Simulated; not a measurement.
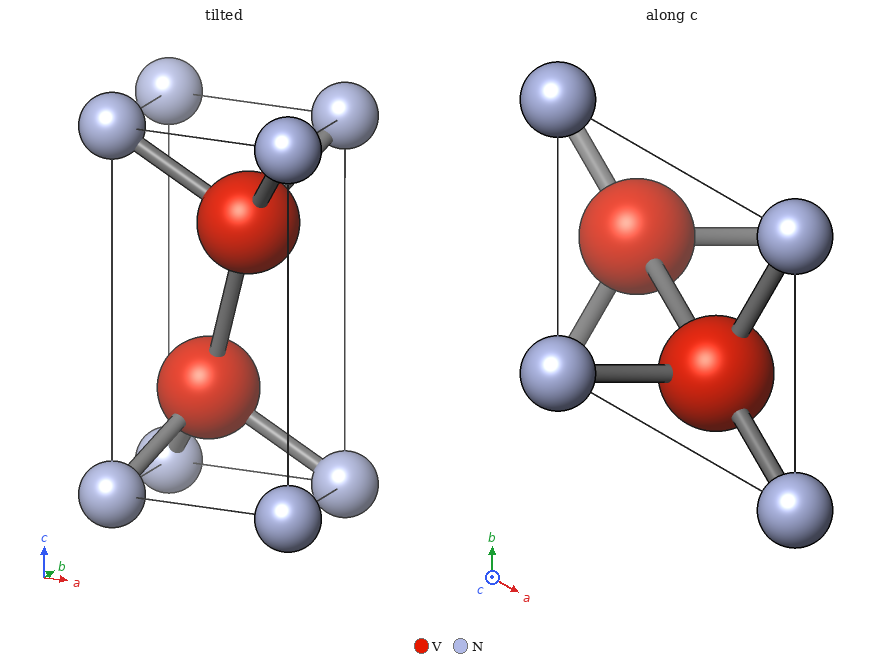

Drawn in the ball-and-stick manner and seen slightly off an axis and along the c axis. Lines trace the edges of the conventional unit cell. Cell: a = 2.88 Å, b = 2.88 Å, c = 4.42 Å, α = 90.00°, β = 90.00°, γ = 120.00°.

Origin of the cell: a structure type filled with these elements by a generator (whether the compound takes this form wasn't checked). Earlier steps of the study, as a rule a relaxation of our own, may have changed the cell and positions, so they can lie some per cent off the listed ones. It was run through an electronic-structure code as a DFT input.

Q: What structure is drawn here?

A: The material is V₂N. The symmetry is that of P-3m1 (No. 164), on a primitive hexagonal lattice. Content of the cell: 2 V, 1 N (Z = 1). Neighbours within bonding distance: V 9 and N 6. Not all metal-metal contacts are counted.

Computational set-up: unnamed code, DFT PBE, scalar-relativistic, plane waves, PAW, plane-wave cutoff 420 eV, an 18×18×10 sampling of the Brillouin zone, Gaussian smearing of 0.1 eV, no spin polarisation.

Q: What is the electronic character?

A: A metal: bands cross the Fermi level.

Q: What are the atomic charges by Bader's partition?

A: V +0.83 e; N -1.66 e.

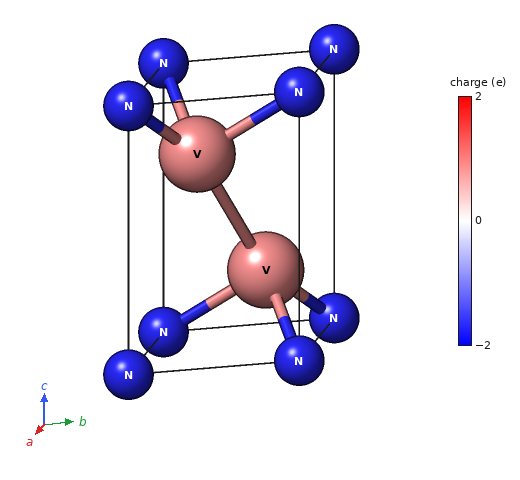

The atoms coloured by those charges. The run's cell of 3 atoms is drawn.

Q: Has the structure come to rest?

A: Yes. All forces vanish to within 0.01 eV/Å. The pressure is 0.0 GPa, close to zero.

The PBE single point behind this (3 atoms in its input) took 1.8 min on one thread of Intel Xeon at 2.5 GHz (Skylake/Cascade Lake), with a peak memory of 0.55 GiB. Command: `dft run input.yaml --threads 1 --pin off --max-ram 2560MiB --backend cpu --events-out ev --progress --plain --runs-dir out`. The host was shared, so the time is rough. The program was a development build.
